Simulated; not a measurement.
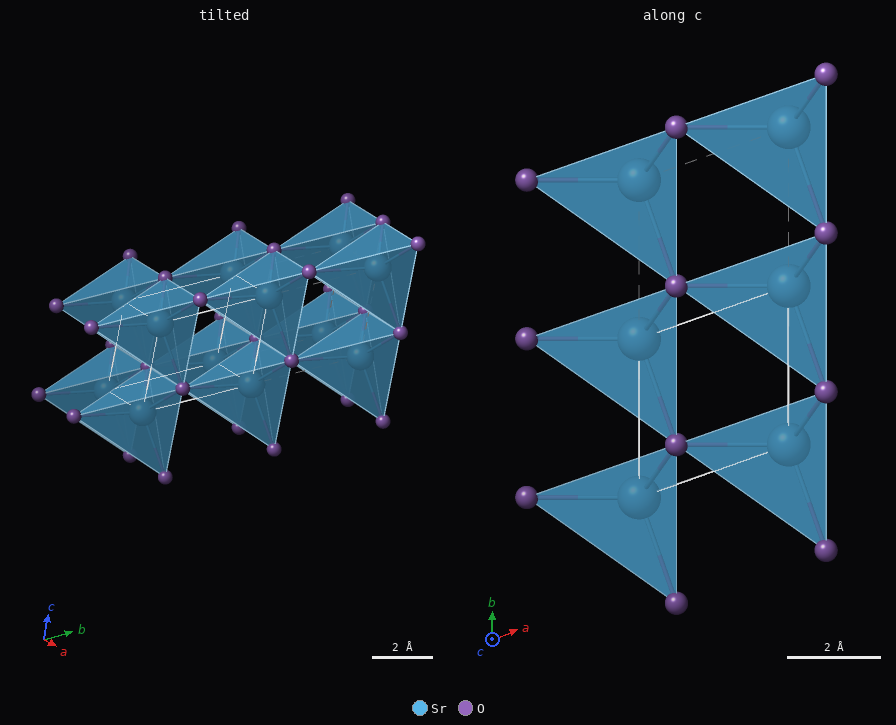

We look at a polyhedral model of the crystal slightly off an axis and along the c axis. The picture spans 1×2×1 cells, one simulation cell being drawn with solid lines. Some atoms of the next cells are drawn as well.

Here is the input:
```yaml
crystal:
  lattice:
    - [0.0, 2.7922805169, 2.7922805169]
    - [2.7922805169, 0.0, 2.7922805169]
    - [2.7922805169, 2.7922805169, 0.0]
  atoms:
    - { symbol: Sr, position: [0.0, 0.0, 0.0] }
    - { symbol: O, position: [0.25, 0.25, 0.25] }
kpoints:
  mp_grid: { grid: [6, 6, 6] }
hamiltonian:
  xc: r2scan
scf:
  occupations: { method: fixed }
  n_extra_bands: 4
output:
  forces: true
  stress: true
  eigenvalues: true
```
Run as:
```sh
dft run input.yaml --threads 4 --pin off --max-ram 3686MiB --backend cpu --events-out ev --progress --plain --runs-dir out
```

The calculation used DFT, r2SCAN, plane waves, PAW, with E_cut = 500 eV, k-point mesh 6×6×6, no spin polarisation.

> What is the band gap, if any?

A semiconductor at this level, with a gap of 2.89 eV, indirect; the smallest direct gap is 3.73 eV.

> Which way would the volume go on relaxing?

The computed pressure is 0.0 GPa, close to zero.

The model was built from a structure type filled with these elements by a generator (whether the compound takes this form wasn't checked). Earlier steps of the study may have refined or changed the cell and positions. The program was used for an electronic-structure calculation on it.

The r2SCAN single point behind this (2 atoms in its input) took 1.8 s (wall time) on 4 threads (processor not recorded). The program was a development build.
